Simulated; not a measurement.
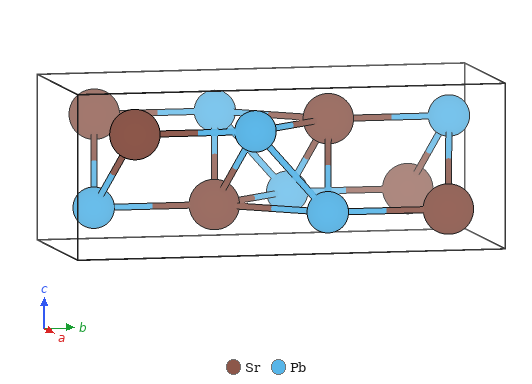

The figure gives a ball-and-stick picture of the atoms, viewed slightly off an axis. Thin lines show the conventional unit cell, with boundary atoms drawn in all their periodic places.

SrPb, space group Cmcm (No. 63), a = 5.123 Å, b = 12.403 Å, c = 4.711 Å, α = 90.00°, β = 90.00°, γ = 90.00°. The structure was taken from a structure type known for this compound. Earlier steps of the study, as a rule a relaxation of our own, may have changed the cell and positions, so they can lie some per cent off the listed ones. A calculation with the program used it as input.

This one geometry was computed with an electronic-structure code (DFT, plane waves, PAW) at five levels of theory: PBE with spin-orbit coupling, PBEsol, LDA, r2SCAN and PBE.

> Which level gives the highest pressure at this volume, and what does that say about its equilibrium volume?

Highest: PBE with spin-orbit coupling (-0.2 GPa) and PBE (0.0 GPa), which points to the largest equilibrium volume. Lowest, with the smallest volume: LDA (-2.9 GPa). Levels within 0.5 GPa of each other can't be told apart.

> How does the band gap change with the level of theory?

All levels give a metal.

> Collect the results in a table.

| level | cutoff (eV) | k-mesh of the run's cell | gap (eV) | pressure (GPa) |
| --- | --- | --- | --- | --- |
| PBE with spin-orbit coupling | 420 | 8×8×8 | metal | -0.2 |
| PBEsol | 420 | 8×8×8 | metal | -1.6 |
| LDA | 420 | 8×8×8 | metal | -2.9 |
| r2SCAN | 500 | 8×8×8 | metal | -0.8 |
| PBE | 420 | 8×8×8 | metal | 0.0 |

Gaps are taken on the k-mesh or band path of each run.

Wall time of the runs with 4 atoms in the input: PBEsol single point, 8.1 s; LDA single point, 8.1 s; r2SCAN single point, 31 s; PBE single point, 60 s; PBE single point with spin-orbit coupling, 1.7 min. They ran on 2 threads of Intel Xeon 6975P-C (Granite Rapids). Launch command: `dft run input.yaml --threads 2 --pin off --max-ram 2662MiB --backend cpu --events-out ev --progress --plain --runs-dir out`. Each time covers all that its run computed. The hosts were shared, and the program was a development build.
